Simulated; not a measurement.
**Run report: FeB9N9, nudged elastic band (part 3 of 3)**

The same run, continued: FeB9N9 (slab, 19 atoms in the cell); DFT PBE-D3(BJ), scalar-relativistic, plane waves, PAW, spin-polarised; cutoff 420 eV, 2×2×1 k-mesh, Fermi–Dirac smearing of 0.05 eV, collinear spins. The run did not end well. It belongs to a series of runs on one base structure; here: band between the two ends.

Geometry of the input (Å; fractional positions):
```
7.5300  0.0000  0.0000
-3.7650  6.5212  0.0000
0.0000  0.0000  11.0000
B  -0.0044  -0.0038  0.0884
N  0.2188  0.1085  0.0875
B  -0.0025  0.3303  0.0882
N  0.2196  0.4414  0.0888
B  -0.0027  0.6627  0.0887
N  0.2190  0.7731  0.0904
B  0.3317  -0.0036  0.0977
N  0.5546  0.1088  0.0917
B  0.3316  0.3319  0.0899
N  0.5534  0.4415  0.0895
B  0.3307  0.6633  0.0902
N  0.5530  0.7746  0.0911
B  0.6642  -0.0031  0.0906
N  0.8861  0.1081  0.0886
B  0.6647  0.3303  0.0892
N  0.8865  0.4411  0.0874
B  0.6638  0.6634  0.0900
N  0.8860  0.7741  0.0892
Fe 0.2311  1.0413  0.2865
```

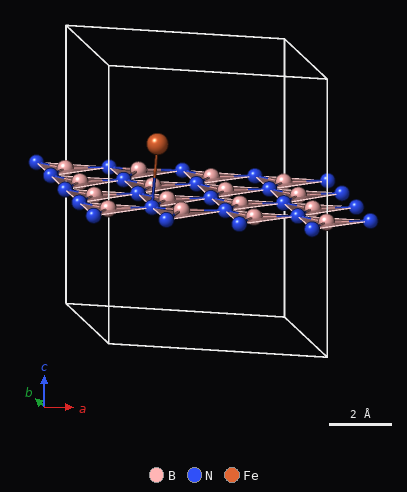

The structure as given in the input (polyhedral view of the cell of the calculation, with the vacuum cut short, seen slightly off an axis; polyhedra are completed across the faces of the cell).

Output, continued
```
  k-point 1 ↑: bands = ["-87.9571", "-54.2010", "-54.0842", "-53.9402", "-19.5110", "-19.4294", "-18.5129", "-18.4616", "-17.1161", "-17.0077", "-16.9815", "-16.9731", "-16.9017", "-11.2251", "-10.4499", "-10.4145", "-10.3698", "-10.3664", "-7.9008", "-7.8605", "-7.7177", "-7.6577", "-7.6292", "-7.6148", "-7.1395", "-6.8482", "-6.4809", "-6.2717", "-6.2623", "-5.7105", "-5.6773", "-5.6344", "-5.5761", "-4.6012", "-4.5648", "-3.8425", "-3.5233", "-3.4934", "-3.4032", "-3.2667", "-2.3598", "-2.2888", "-2.0277", "-1.5890", "-1.3886", "-0.4239", "2.0927", "2.4659", "2.6720", "3.0664", "3.1145", "3.1725", "3.4575", "3.6852", "4.1066", "4.2264", "4.6184", "4.9982", "5.2671", "5.3515", "6.0742", "6.3418", "6.4493", "6.5289", "6.7872"]
  k-point 2 ↑: bands = ["-87.9571", "-54.2010", "-54.0842", "-53.9402", "-19.5143", "-19.4257", "-18.5114", "-18.4633", "-17.1154", "-17.0069", "-16.9855", "-16.9699", "-16.9029", "-11.2221", "-10.4538", "-10.4099", "-10.3724", "-10.3665", "-7.9103", "-7.8591", "-7.7114", "-7.6617", "-7.6258", "-7.6159", "-7.1387", "-6.8476", "-6.4821", "-6.2715", "-6.2588", "-5.7086", "-5.6800", "-5.6373", "-5.5769", "-4.5983", "-4.5676", "-3.8289", "-3.5306", "-3.5073", "-3.3898", "-3.2669", "-2.3548", "-2.2909", "-2.0328", "-1.5866", "-1.3903", "-0.4233", "1.9902", "2.5743", "2.6900", "3.0945", "3.1263", "3.1675", "3.4192", "3.6888", "4.0870", "4.2289", "4.6276", "4.9880", "5.2734", "5.3528", "6.0731", "6.3009", "6.4598", "6.5138", "6.7923"]
  k-point 3 ↓: bands = ["-84.6092", "-50.8684", "-50.7645", "-50.6968", "-19.4941", "-19.4321", "-18.4938", "-18.4660", "-17.0810", "-17.0021", "-16.9859", "-16.9714", "-16.8972", "-11.2275", "-10.4345", "-10.4237", "-10.3690", "-10.3646", "-7.8826", "-7.8497", "-7.6877", "-7.6785", "-7.6202", "-7.6189", "-7.0823", "-6.8569", "-6.4735", "-6.2819", "-6.2536", "-5.7028", "-5.6518", "-5.6185", "-5.5511", "-4.5921", "-4.5518", "-3.6717", "-3.4829", "-3.4510", "-3.3874", "-3.2576", "0.0254", "0.3548", "0.8175", "1.3198", "1.3708", "1.7009", "2.5187", "2.7564", "3.0075", "3.1438", "3.1576", "3.2019", "3.8857", "3.9954", "4.3159", "4.7287", "4.9363", "5.3271", "5.3815", "5.3901", "6.4291", "6.7511", "6.8896", "6.9765", "7.1063"]
End of that report.
this run last wrote the band of iteration 1 to [file]
Error: did not converge after 100 iterations: dr2 = 4.61e-5 (threshold 1.00e-7), under the density mixer `msr1`, which `scf.mixing.algorithm: auto` chose by the deck's other keys (type `scf.mixing.algorithm: msr1` to keep it); raise `scf.max_iter`, which need not help a stalled SCF, or adjust the mixing (`scf.mixing`) or, under a smearing, its width (`scf.occupations.width`, in either direction: another width is another result); this run sums exchange and correlation on more points than the dense box has (`basis.xc_grid`), where a deck that converges on the dense box may not converge: try another level (where the key is left out runs that use forces, runs that use the stress, dielectric runs by a finite field, finite-displacement phonons, runs of phonons.displacement_patterns under a GGA or a meta-GGA, phonons by method: dfpt, dielectric runs by the response, runs on support functions, runs on PAW files under a meta-GGA or a hybrid on one, runs at kind: all_electron or under a hybrid on a GGA, runs under a text's formulas of a gradient, and runs on PAW files that evaluate rPW86 or Becke's exchange or LYP's correlation can take a finer level, which can go by the root key accuracy; a number is taken as typed), or, where it is served, `1`, the dense box, on which forces and the stress change with where the atoms sit on the grid; a lower level also moves a field's Born charges, by the response (dielectric, § Limitations, in the input reference) or by a finite field; under a meta-GGA, try another mixer (`scf.mixing.algorithm: anderson` or `broyden`); mind that the stability of the state on which such a run converges can go unchecked at the default of `scf.lower_state_search`; see `basis.xc_grid`, Limitations — the other mixer that `auto` picks from is left to try (`scf.mixing.algorithm: broyden`); it can need more iterations, either can converge an SCF that the other leaves open, and the two can end on different states; the input reference at `scf.mixing.algorithm` says more, and from which start to try it
```

The last band as extended XYZ (Å, eV, eV/Å)
```
19
Lattice="7.5300 0.0000 0.0000 -3.7650 6.5212 0.0000 0.0000 0.0000 11.0000" Properties=species:S:1:pos:R:3:forces:R:3 image=0 energy=-9359.23643
B    -0.0188   -0.0248    0.9719   -0.0101  -0.0004   0.0039
N     1.2390    0.7073    0.9629    0.0116  -0.0092   0.0101
B    -1.2622    2.1537    0.9700    0.0008  -0.0021   0.0000
N    -0.0080    2.8785    0.9769   -0.0032  -0.0035   0.0013
B    -2.5155    4.3213    0.9761   -0.0045  -0.0049  -0.0036
N    -1.2619    5.0418    0.9949   -0.0069   0.0049   0.0020
B     2.5112   -0.0233    1.0742   -0.0019   0.0047   0.0026
N     3.7665    0.7094    1.0088   -0.0018   0.0026  -0.0055
B     1.2472    2.1641    0.9886    0.0004   0.0113   0.0045
N     2.5050    2.8789    0.9841    0.0025  -0.0006  -0.0056
B    -0.0066    4.3252    0.9927    0.0107  -0.0013   0.0006
N     1.2477    5.0512    1.0026   -0.0023   0.0021  -0.0031
B     5.0127   -0.0202    0.9964    0.0023  -0.0060   0.0024
N     6.2656    0.7046    0.9741   -0.0019   0.0065  -0.0035
B     3.7615    2.1541    0.9808   -0.0013   0.0013   0.0005
N     5.0145    2.8766    0.9617    0.0007   0.0000   0.0033
B     2.5009    4.3259    0.9905   -0.0027  -0.0025   0.0012
N     3.7573    5.0481    0.9814    0.0049  -0.0031  -0.0048
Fe   -2.1801    6.7905    3.1514    0.0027  -0.0001  -0.0061
19
Lattice="7.5300 0.0000 0.0000 -3.7650 6.5212 0.0000 0.0000 0.0000 11.0000" Properties=species:S:1:pos:R:3:forces:R:3 image=1 energy=-9359.20098
B    -0.0149   -0.0192    0.9749    0.0098  -0.0069  -0.0020
N     1.2415    0.7117    0.9465    0.0873  -0.0606   0.1678
B    -1.2611    2.1576    0.9715    0.0158  -0.0193   0.0023
N    -0.0069    2.8820    0.9741    0.0032   0.0130   0.0165
B    -2.5155    4.3260    0.9745   -0.0918  -0.0078  -0.0034
N    -1.2611    5.0455    0.9811    0.0103   0.0587  -0.0518
B     2.5104   -0.0198    1.0163   -0.0753   0.0724   0.2289
N     3.7655    0.7142    0.9936    0.0424  -0.0566   0.0030
B     1.2483    2.1672    0.9793   -0.0020  -0.0277  -0.0146
N     2.5051    2.8842    0.9791    0.0089  -0.0109  -0.0222
B    -0.0055    4.3284    0.9886    0.0626  -0.0349  -0.0171
N     1.2484    5.0546    1.0014   -0.0336   0.0774   0.0502
B     5.0149   -0.0158    1.0067    0.0597  -0.0204  -0.1786
N     6.2687    0.7091    0.9794   -0.0871  -0.0156   0.0584
B     3.7613    2.1603    0.9782   -0.0090   0.0381  -0.0181
N     5.0153    2.8810    0.9639   -0.0142  -0.0029   0.0272
B     2.5022    4.3312    0.9905    0.0441   0.0030  -0.0121
N     3.7584    5.0538    0.9832   -0.0001  -0.0280  -0.0265
Fe   -1.8853    6.7109    3.2573   -0.0312   0.0290  -0.2080
19
Lattice="7.5300 0.0000 0.0000 -3.7650 6.5212 0.0000 0.0000 0.0000 11.0000" Properties=species:S:1:pos:R:3:forces:R:3 image=2 energy=-9359.19163
B    -0.0131   -0.0152    0.9786    0.0303  -0.0368  -0.0072
N     1.2424    0.7148    0.9436    0.0901  -0.0039  -0.0469
B    -1.2606    2.1605    0.9730    0.0149  -0.0217   0.0122
N    -0.0063    2.8845    0.9718   -0.0095   0.0383   0.0234
B    -2.5159    4.3296    0.9748   -0.1801  -0.0131  -0.0187
N    -1.2610    5.0489    0.9700    0.0273   0.0877  -0.0872
B     2.5084   -0.0173    0.9754   -0.0823   0.0765  -0.1949
N     3.7633    0.7174    0.9748    0.0736  -0.1056   0.0398
B     1.2487    2.1693    0.9743   -0.0105  -0.0751  -0.0584
N     2.5048    2.8880    0.9749    0.0096  -0.0240  -0.0132
B    -0.0053    4.3307    0.9844    0.1180  -0.0658  -0.0174
N     1.2482    5.0569    1.0000   -0.0599   0.1509   0.0932
B     5.0154   -0.0126    1.0166    0.1173  -0.0519  -0.3583
N     6.2700    0.7124    0.9844   -0.1517  -0.0405   0.1118
B     3.7608    2.1649    0.9747   -0.0123   0.0852  -0.0352
N     5.0154    2.8843    0.9662   -0.0159  -0.0088   0.0413
B     2.5026    4.3348    0.9905    0.0814   0.0140  -0.0095
N     3.7587    5.0577    0.9859   -0.0016  -0.0316  -0.0500
Fe   -1.5732    6.6536    3.3261   -0.0388   0.0260   0.5752
19
Lattice="7.5300 0.0000 0.0000 -3.7650 6.5212 0.0000 0.0000 0.0000 11.0000" Properties=species:S:1:pos:R:3:forces:R:3 image=3 energy=-9359.20528
B    -0.0122   -0.0124    0.9823    0.0504  -0.0441  -0.0273
N     1.2428    0.7163    0.9473    0.1217  -0.0228  -0.0088
B    -1.2604    2.1623    0.9744    0.0037  -0.0089   0.0191
N    -0.0062    2.8860    0.9698   -0.0154   0.0421   0.0259
B    -2.5165    4.3321    0.9764   -0.1993  -0.0183  -0.0206
N    -1.2614    5.0515    0.9629    0.0489   0.1019  -0.0912
B     2.5057   -0.0157    0.9528   -0.1857   0.1198  -0.1222
N     3.7607    0.7193    0.9544    0.1079  -0.1540   0.1440
B     1.2487    2.1697    0.9723   -0.0002  -0.0850  -0.0731
N     2.5043    2.8902    0.9720   -0.0028  -0.0186  -0.0233
B    -0.0056    4.3320    0.9801    0.1262  -0.0744  -0.0146
N     1.2477    5.0579    0.9982   -0.0423   0.1935   0.1219
B     5.0152   -0.0110    1.0258    0.1274  -0.0654  -0.5161
N     6.2704    0.7146    0.9892   -0.1937  -0.0637   0.1638
B     3.7600    2.1687    0.9708   -0.0320   0.0906  -0.0314
N     5.0152    2.8866    0.9684   -0.0120  -0.0156   0.0443
B     2.5024    4.3369    0.9906    0.0656  -0.0006  -0.0015
N     3.7586    5.0601    0.9889    0.0277   0.0041  -0.0159
Fe   -1.2524    6.6178    3.3636    0.0039   0.0195   0.4272
19
Lattice="7.5300 0.0000 0.0000 -3.7650 6.5212 0.0000 0.0000 0.0000 11.0000" Properties=species:S:1:pos:R:3:forces:R:3 image=4 energy=-9359.21101
B    -0.0117   -0.0109    0.9856    0.0749  -0.0474  -0.0104
N     1.2431    0.7165    0.9534    0.1113  -0.0250  -0.0417
B    -1.2604    2.1629    0.9757   -0.0068  -0.0014   0.0205
N    -0.0063    2.8864    0.9680   -0.0215   0.0409   0.0231
B    -2.5174    4.3334    0.9788   -0.2072  -0.0222  -0.0221
N    -1.2621    5.0528    0.9603    0.0625   0.1355  -0.0459
B     2.5022   -0.0154    0.9402   -0.2082   0.1384   0.0758
N     3.7579    0.7200    0.9361    0.1222  -0.1717   0.2535
B     1.2484    2.1689    0.9718   -0.0076  -0.0967  -0.0736
N     2.5035    2.8909    0.9708   -0.0053  -0.0288  -0.0056
B    -0.0058    4.3322    0.9762    0.1258  -0.0723  -0.0008
N     1.2471    5.0576    0.9961   -0.0210   0.2072   0.1125
B     5.0149   -0.0106    1.0342    0.1174  -0.0741  -0.5927
N     6.2705    0.7158    0.9936   -0.2249  -0.0803   0.1914
B     3.7590    2.1710    0.9678   -0.0270   0.0742  -0.0429
N     5.0149    2.8876    0.9707   -0.0117  -0.0170   0.0463
B     2.5019    4.3376    0.9908    0.0584   0.0134  -0.0012
N     3.7581    5.0612    0.9918    0.0310   0.0037  -0.0076
Fe   -0.9270    6.6052    3.3779    0.0377   0.0234   0.1214
19
Lattice="7.5300 0.0000 0.0000 -3.7650 6.5212 0.0000 0.0000 0.0000 11.0000" Properties=species:S:1:pos:R:3:forces:R:3 image=5 energy=-9359.21961
B    -0.0114   -0.0109    0.9886    0.0711  -0.0488   0.0138
N     1.2435    0.7154    0.9601    0.0978  -0.0341  -0.0412
B    -1.2603    2.1624    0.9769   -0.0209  -0.0014   0.0201
N    -0.0063    2.8857    0.9662   -0.0157   0.0352   0.0140
B    -2.5181    4.3335    0.9816   -0.1878  -0.0225  -0.0135
N    -1.2626    5.0532    0.9621    0.0616   0.1445  -0.0354
B     2.4988   -0.0161    0.9375   -0.2082   0.1317   0.0421
N     3.7548    0.7190    0.9234    0.1380  -0.1901   0.3057
B     1.2483    2.1671    0.9719    0.0017  -0.0850  -0.0557
N     2.5031    2.8901    0.9712   -0.0118  -0.0228  -0.0188
B    -0.0060    4.3312    0.9734    0.0998  -0.0720   0.0183
N     1.2468    5.0561    0.9940   -0.0298   0.2036   0.1070
B     5.0145   -0.0113    1.0416    0.1180  -0.0576  -0.5618
N     6.2706    0.7158    0.9978   -0.2199  -0.0838   0.1793
B     3.7582    2.1712    0.9671   -0.0302   0.0946  -0.0331
N     5.0146    2.8874    0.9732   -0.0183  -0.0288   0.0387
B     2.5018    4.3369    0.9911    0.0666   0.0035  -0.0026
N     3.7577    5.0608    0.9947    0.0239   0.0017  -0.0089
Fe   -0.6033    6.6157    3.3674    0.0641   0.0321   0.0322
19
Lattice="7.5300 0.0000 0.0000 -3.7650 6.5212 0.0000 0.0000 0.0000 11.0000" Properties=species:S:1:pos:R:3:forces:R:3 image=6 energy=-9359.23169
B    -0.0109   -0.0124    0.9915    0.0444  -0.0346   0.0217
N     1.2437    0.7130    0.9661    0.0647  -0.0196  -0.0230
B    -1.2600    2.1607    0.9781   -0.0307  -0.0099   0.0147
N    -0.0064    2.8838    0.9646   -0.0062   0.0308   0.0064
B    -2.5187    4.3324    0.9846   -0.1416  -0.0181  -0.0037
N    -1.2630    5.0530    0.9674    0.0414   0.0906  -0.0251
B     2.4957   -0.0176    0.9461   -0.2623   0.0903  -0.2204
N     3.7518    0.7164    0.9198    0.1566  -0.1163   0.1082
B     1.2479    2.1640    0.9718    0.0038  -0.0628  -0.0433
N     2.5026    2.8878    0.9728   -0.0187  -0.0228  -0.0202
B    -0.0061    4.3291    0.9721    0.0673  -0.0611   0.0252
N     1.2468    5.0530    0.9921   -0.0208   0.1576   0.0656
B     5.0147   -0.0134    1.0489    0.1737  -0.0419  -0.4869
N     6.2713    0.7147    1.0018   -0.1754  -0.0731   0.1264
B     3.7576    2.1699    0.9697   -0.0236   0.1173  -0.0357
N     5.0144    2.8859    0.9760   -0.0202  -0.0342   0.0254
B     2.5018    4.3347    0.9915    0.0554   0.0001  -0.0068
N     3.7574    5.0591    0.9974    0.0166  -0.0002  -0.0061
Fe   -0.2822    6.6490    3.3277    0.0757   0.0079   0.4775
19
Lattice="7.5300 0.0000 0.0000 -3.7650 6.5212 0.0000 0.0000 0.0000 11.0000" Properties=species:S:1:pos:R:3:forces:R:3 image=7 energy=-9359.21016
B    -0.0096   -0.0155    0.9941    0.0190  -0.0125   0.0134
N     1.2443    0.7095    0.9708    0.0354  -0.0043   0.0065
B    -1.2595    2.1579    0.9793   -0.0252  -0.0120   0.0060
N    -0.0062    2.8807    0.9631    0.0001   0.0230   0.0034
B    -2.5191    4.3299    0.9876   -0.0765  -0.0131   0.0022
N    -1.2630    5.0514    0.9745    0.0290   0.0469   0.0102
B     2.4932   -0.0204    0.9607   -0.1167   0.0610  -0.0660
N     3.7499    0.7126    0.9314    0.0871  -0.1163   0.2506
B     1.2477    2.1595    0.9711    0.0018  -0.0369  -0.0271
N     2.5021    2.8840    0.9748   -0.0129  -0.0164  -0.0112
B    -0.0060    4.3258    0.9731    0.0264  -0.0391   0.0208
N     1.2471    5.0482    0.9918   -0.0131   0.0887   0.0268
B     5.0167   -0.0174    1.0580    0.0895  -0.0026  -0.1775
N     6.2732    0.7126    1.0054   -0.0939  -0.0457   0.0511
B     3.7572    2.1678    0.9769   -0.0128   0.0806  -0.0081
N     5.0146    2.8832    0.9795   -0.0158  -0.0246   0.0082
B     2.5024    4.3308    0.9920    0.0366  -0.0055  -0.0103
N     3.7574    5.0559    1.0000    0.0078  -0.0032  -0.0024
Fe    0.0299    6.7066    3.2560    0.0343   0.0319  -0.0968
19
Lattice="7.5300 0.0000 0.0000 -3.7650 6.5212 0.0000 0.0000 0.0000 11.0000" Properties=species:S:1:pos:R:3:forces:R:3 image=8 energy=-9359.23643
B    -0.0073   -0.0202    0.9964    0.0023  -0.0060   0.0024
N     1.2456    0.7046    0.9741   -0.0019   0.0065  -0.0035
B    -1.2585    2.1541    0.9808   -0.0013   0.0013   0.0005
N    -0.0055    2.8766    0.9617    0.0007   0.0000   0.0033
B    -2.5191    4.3259    0.9905   -0.0027  -0.0025   0.0012
N    -1.2627    5.0481    0.9814    0.0049  -0.0030  -0.0048
B     2.4912   -0.0248    0.9719   -0.0101  -0.0004   0.0039
N     3.7490    0.7073    0.9629    0.0116  -0.0092   0.0101
B     1.2478    2.1537    0.9700    0.0008  -0.0021   0.0000
N     2.5020    2.8785    0.9769   -0.0032  -0.0035   0.0013
B    -0.0055    4.3213    0.9761   -0.0045  -0.0049  -0.0036
N     1.2481    5.0418    0.9949   -0.0069   0.0049   0.0020
B     5.0212   -0.0233    1.0742   -0.0019   0.0048   0.0025
N     6.2765    0.7094    1.0088   -0.0018   0.0026  -0.0055
B     3.7572    2.1641    0.9886    0.0004   0.0114   0.0045
N     5.0150    2.8789    0.9841    0.0025  -0.0006  -0.0056
B     2.5034    4.3252    0.9927    0.0107  -0.0013   0.0006
N     3.7577    5.0512    1.0026   -0.0023   0.0021  -0.0031
Fe    0.3299    6.7905    3.1514    0.0027  -0.0001  -0.0061
```

Cost: the PBE-D3(BJ) path search behind this (19 atoms in its input) lasted 5.8 min of wall time on 2 threads of Arm Neoverse V2, with a peak memory of 2 GiB. The command was `dft run input.yaml --threads 2 --pin off --max-ram 5120MiB --backend cpu --events-out ev --progress --plain --runs-dir out`. The host was shared, and the program was a development build.
